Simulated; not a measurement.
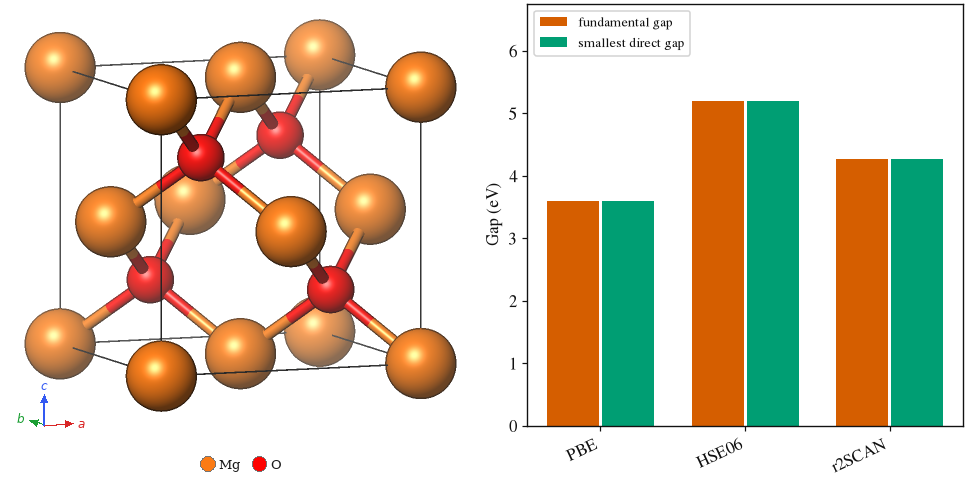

Gaps of MgO, space group F-43m (No. 216), 2 atoms in the cell, zincblende type, hydrostatic strain +0.4%, at several levels of theory on one cell (plane waves and PAW; edges over the mesh and the special points).

How does the gap depend on the level, and does its kind change?

Answer. In rising order: PBE 3.59 eV, r2SCAN 4.27 eV and HSE06 5.20 eV. It is direct at every level.

Run times: 3 timed runs behind this (inputs of 2 atoms) needed 0.76 to 10 s of wall time each, on 4 threads (processor not recorded). The program was a development build.
